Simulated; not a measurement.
H: several calculations on one system

**1. Relaxation**

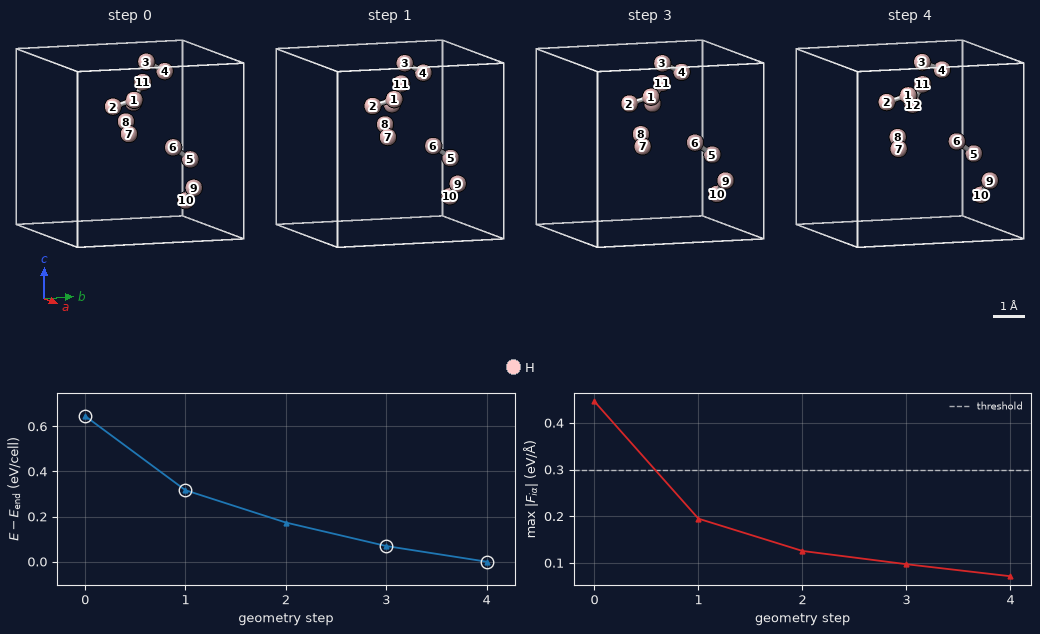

Frames of a relaxation of an amorphous cell of composition H, marked on the history of the run. The picture is a ball-and-stick view of the cell of the calculation, seen slightly off an axis.

The cell holds 6 H2. The run prepares the start of a later molecular dynamics calculation, from a guessed geometry.

All numbers below come from an electronic-structure code, DFT PBE-D3(BJ), scalar-relativistic, plane waves, PAW.

Input file:
```yaml
accuracy: low
crystal:
  lattice:
    - [5.828477, 0.0, 0.0]
    - [0.0, 5.828477, 0.0]
    - [0.0, 0.0, 5.828477]
  atoms:
    - { symbol: H, position: [0.8923695, 0.3807589, 0.8066212] }
    - { symbol: H, position: [0.8413577, 0.2720346, 0.7669582] }
    - { symbol: H, position: [0.4851064, 0.6037058, 0.9600381] }
    - { symbol: H, position: [0.4826353, 0.7152275, 0.9004299] }
    - { symbol: H, position: [0.1053232, 1.0078085, 0.334987] }
    - { symbol: H, position: [0.1058244, 0.904924, 0.4085456] }
    - { symbol: H, position: [0.586934, 0.4614511, 0.5686222] }
    - { symbol: H, position: [0.4756666, 0.4843717, 0.6242149] }
    - { symbol: H, position: [0.4967444, 0.8846129, 0.2304844] }
    - { symbol: H, position: [0.4026199, 0.8720595, 0.146942] }
    - { symbol: H, position: [0.1923128, 0.6900911, 0.8014676] }
    - { symbol: H, position: [0.179069, 0.6392526, 0.6864181] }
basis:
  ecutwfc: 420.0
kpoints:
  mp_grid: { grid: [1, 1, 1] }
hamiltonian:
  xc: pbe
  dispersion: d3bj
scf:
  occupations: { method: fermi_dirac, width: 0.02 }
  lower_state_search: "off"
relax:
  f_tol: 0.3
  max_steps: 15
  adjacent_minimum: "off"
```

Run as
```bash
dft run input.yaml --threads 1 --pin off --max-ram 3072MiB --backend cpu --events-out ev --progress --plain --runs-dir out
```

Describe the path.

The largest move is that of H7, 0.59 Å roughly along [0 −2 −3]. The cell stays as it was. Near-neighbour distances that change, for instance: H11–H12 0.737 → 0.747 Å. The energy falls by 0.646 eV per cell of the calculation in 4 geometry steps. The largest force component goes from 0.45 to 0.072 eV/Å. The run took 2.5 s on 1 thread of Arm Neoverse V1, with other jobs on the host, peak memory 0.26 GiB. From step 0 to 1: H4 moves most (0.20 Å), energy −0.329 eV per cell of the calculation. From step 1 to 3: H atoms move most (0.35 Å), energy −0.247 eV per cell of the calculation. From step 3 to 4: H4 moves most (0.19 Å), energy −69.4 meV per cell of the calculation.

Limits of the set-up: the program's low-accuracy preset was used; the periodic images lie only 5.8 Å apart, so the values are limited by the cell's size.

**2. Dynamics**

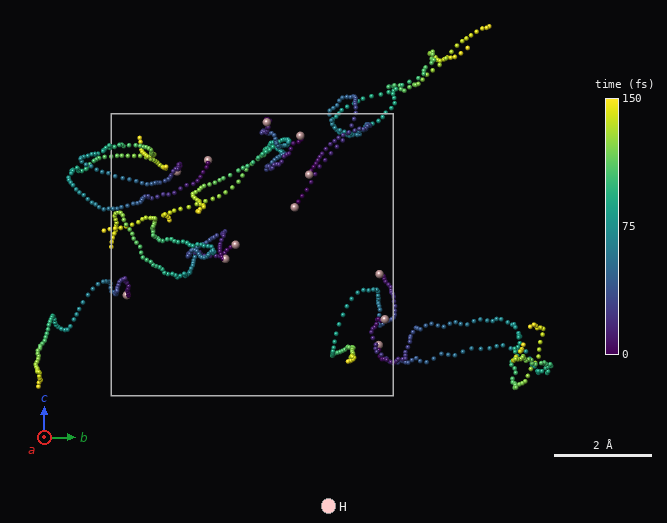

A Born-Oppenheimer molecular dynamics run of a periodic cell with 6 H2 at 0.101 g/cm³, 150 fs long. Dots mark each atom's position at evenly spaced times, coloured by time; spheres stand at the starting positions. Seen along the a axis in the simulation cell.

Method: DFT PBE-D3(BJ), scalar-relativistic, plane waves, PAW. Set-up: plane-wave cutoff 420 eV; k-point mesh 1 × 1 × 1; Fermi-Dirac smearing 0.02 eV; low-accuracy preset; Langevin thermostat (NVT); set temperature 1500 K; time step 0.5 fs; friction 0.02 per fs.

What do the traces tell about the motion?

In the second half of the run the atoms are, in the root-mean-square, this far from where they began (common drift taken out): H 3.09 Å. The molecules turn and drift from their places. The mean temperature in the second half is 1475 K (standard deviation 151 K). The potential energy in the second half lies on average 41.1 meV per atom above the first frame.

Limits of the set-up: the program's low-accuracy preset was used; the periodic images lie only 5.8 Å apart, so the values are limited by the cell's size.

**3. Dynamics**

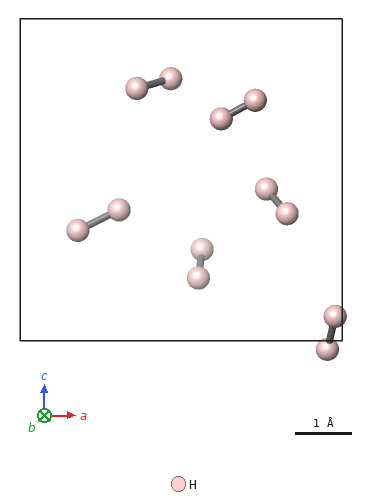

Starting frame of a dynamics run of a periodic cell with 6 H2 at 0.101 g/cm³. It starts from the last geometry of an earlier run, with fresh velocities. A ball-and-stick model of the simulation cell, seen along the b axis.

Computed with DFT PBE-D3(BJ), scalar-relativistic, plane waves, PAW.

The input:
```yaml
accuracy: low
crystal:
  lattice:
    - [5.828477, 0.0, 0.0]
    - [0.0, 5.828477, 0.0]
    - [0.0, 0.0, 5.828477]
  atoms:
    - { symbol: H, position: [0.95048416, 0.22161314, 0.96937814] }
    - { symbol: H, position: [0.97471296, 0.12790578, 1.07171555] }
    - { symbol: H, position: [0.4638071, 0.33763762, 0.81005691] }
    - { symbol: H, position: [0.35851788, 0.23342093, 0.77975989] }
    - { symbol: H, position: [0.54965625, 0.769046, 0.19055867] }
    - { symbol: H, position: [0.5612327, 0.86643409, 0.27942956] }
    - { symbol: H, position: [0.62068647, 0.02734728, 0.68533452] }
    - { symbol: H, position: [0.72640328, 0.00121282, 0.74295599] }
    - { symbol: H, position: [1.17539676, 1.48798827, 0.33861917] }
    - { symbol: H, position: [1.30305598, 1.51224698, 0.40232274] }
    - { symbol: H, position: [-0.17469325, 1.29036209, 1.3905445] }
    - { symbol: H, position: [-0.23885658, 1.36703829, 1.46696112] }
basis:
  ecutwfc: 250.0
kpoints:
  mp_grid: { grid: [1, 1, 1] }
hamiltonian:
  xc: pbe
  dispersion: d3bj
scf:
  occupations: { method: fermi_dirac, width: 0.02 }
  lower_state_search: "off"
  max_iter: 98
md:
  timestep: 0.75
  n_steps: 200
  ensemble: npt_langevin
  temperature: 1500.0
  initial_velocities: maxwell_boltzmann
  seed: 859682
  friction: 0.005
  pressure: 10.0
  fix_cell: [shape]
```

Launched with:
```bash
dft run input.yaml --threads 1 --pin off --max-ram 3072MiB --backend cpu --events-out ev --progress --plain --runs-dir out
```

Question: Predict how the run goes.

Answer: The mean temperature in the second half is 1695 K (standard deviation 221 K). The potential energy still changes at the end, so equilibrium isn't shown. The pressure hasn't settled at its target of 10.0 GPa. The potential energy in the second half lies on average 201 meV per atom above the first frame. The mean pressure there is 13.5 GPa. The volume ends −67.0 % from the start. In the second half of the run the atoms are, in the root-mean-square, this far from where they began (common drift taken out): H 1.86 Å. The molecules turn and drift from their places. The conserved quantity moves between −2.6 and 8.4 meV per atom from its start, in jumps that begin near 0.8 fs. That is too much for reliable dynamics. The plane-wave cutoff is below what these potentials need, so energies and forces are off.

Along the run (each row but the first and the last is the mean over the interval that it begins):

| time (fs) | potential energy (meV/atom) | T (K) | p (GPa) |
| --- | --- | --- | --- |
| 0.0 | 0.0 | 1375 | 0.5 |
| 18.8 | 17.9 | 1442 | 1.4 |
| 37.5 | 65.3 | 1383 | 2.8 |
| 56.2 | 83.4 | 1392 | 4.3 |
| 75.0 | 137.8 | 1587 | 8.1 |
| 93.8 | 155.7 | 1847 | 10.8 |
| 112.5 | 204.4 | 1620 | 14.5 |
| 131.2 | 302.0 | 1703 | 20.6 |
| 150.0 | 282.5 | 2276 | 21.0 |

The paths of the atoms:

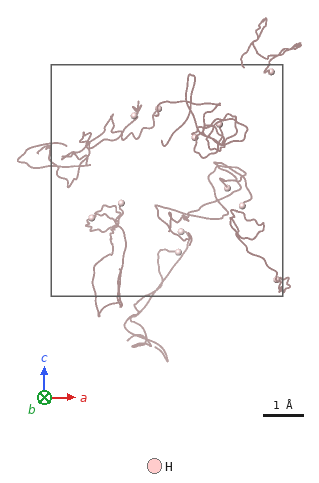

Limits of the set-up: the cutoff lies below the recommended one; the program's low-accuracy preset was used; the periodic images lie only 5.8 Å apart, so the values are limited by the cell's size.
